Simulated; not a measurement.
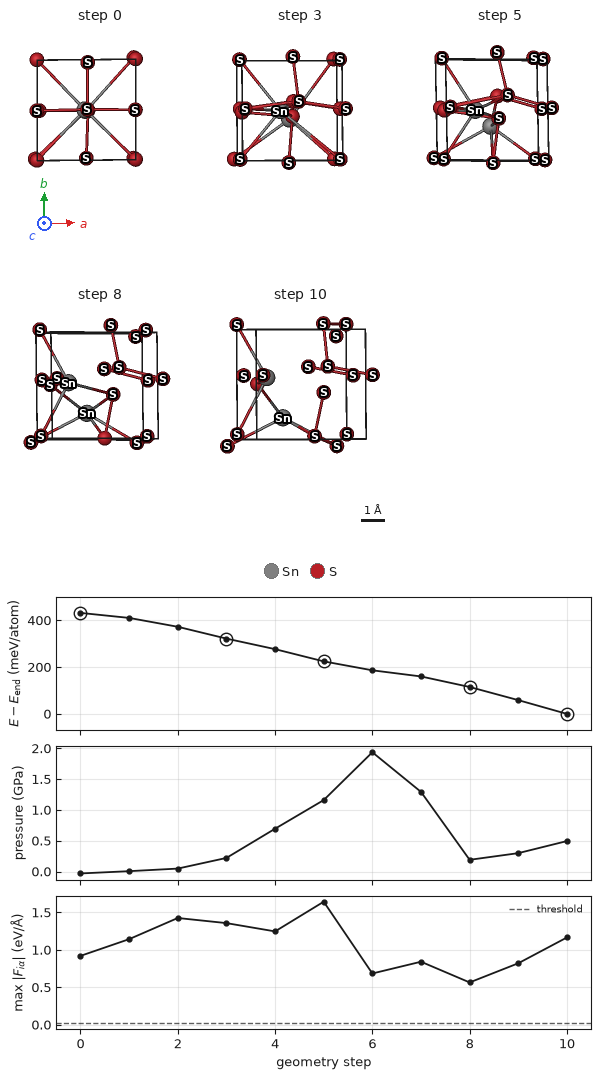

Frames of a relaxation of crystalline SnS$_{4}$ (a generated structure, set up in P1) (coarse preliminary run), marked on the history of the run. The picture is a ball-and-stick view of the cell of the calculation, seen along the c axis.

All numbers below come from DFT PBE, scalar-relativistic, plane waves, PAW. (plane-wave cutoff 420 eV; k-point mesh 6 × 6 × 2; occupations gaussian; smearing width 0.2 eV; no spin polarisation; cell and atoms relaxed; force threshold 0.025 eV/Å; at most 60 steps)

> What happens along the run?

The run was cut off at its time limit before the relaxation converged, so the last structure is only a point on the way. The largest move relative to the cell is that of a Sn atom, 1.70 Å roughly along [−3 1 0]. By element the largest moves are Sn 1.70 Å, S 1.04 Å. The volume changes by +16.3 %, with a 4.387 → 4.882 Å (+11.3 %), b 4.468 → 4.887 Å (+9.4 %), c 11.848 → 11.465 Å (−3.2 %), β 88.7° → 80.8°, γ 89.5° → 90.2°. Near-neighbour distances that change, for instance: S–S 3.594 → 2.309 Å, S–Sn 3.146 → 4.375 Å, S–Sn 3.170 → 4.349 Å, S–S 3.599 → 2.430 Å. New near contacts form, among them: S–S (3.59 → 2.31 Å), S–S (3.60 → 2.43 Å), S–Sn (3.65 → 2.71 Å). Near contacts open, among them: S–S (2.17 → 2.99 Å), S–Sn (2.90 → 3.86 Å). Bond angles that change, for instance: S–S–S 92.9° → 114.0°, S–S–S 90.2° → 106.5°. The space group stays P1 (No. 1). After 10 geometry steps the energy has fallen by 432 meV per atom. The largest force component goes from 0.92 to 1.2 eV/Å. The pressure goes from −0.03 to 0.49 GPa. From step 0 to 3: an S atom moves most (0.46 Å), volume −0.3 %, energy −110 meV per atom. From step 3 to 5: a Sn atom moves most (0.38 Å), volume +1.7 %, energy −97.4 meV per atom. From step 5 to 8: Sn atoms move most (0.57 Å), volume +9.1 %, energy −110 meV per atom. From step 8 to 10: a Sn atom moves most (0.41 Å), volume +5.2 %, energy −115 meV per atom.

```csv
step,"E − E(0), meV/atom","largest force component, eV/Å","pressure, GPa","volume, Å³/atom"
0,0.00,0.9204,-0.03,23.216
1,-21.41,1.1439,0.01,23.101
2,-59.32,1.4265,0.05,23.083
3,-109.83,1.3582,0.22,23.148
4,-154.97,1.2474,0.70,23.226
5,-207.22,1.6438,1.16,23.539
6,-245.45,0.6852,1.94,24.117
7,-271.66,0.8423,1.29,24.874
8,-316.73,0.5656,0.19,25.678
9,-372.94,0.8218,0.30,26.260
10,-431.78,1.1665,0.49,27.001
```

The PBE cell relaxation behind this (10 atoms in its input) was stopped at its time limit after 6.9 min of wall time on one thread of Arm Neoverse V2, with a peak memory of 0.59 GiB. Launch command: `dft run input.yaml --threads 1 --pin off --max-ram 2560MiB --backend cpu --events-out ev --progress --plain --runs-dir out`. The host was shared with other jobs. The program was a development build.
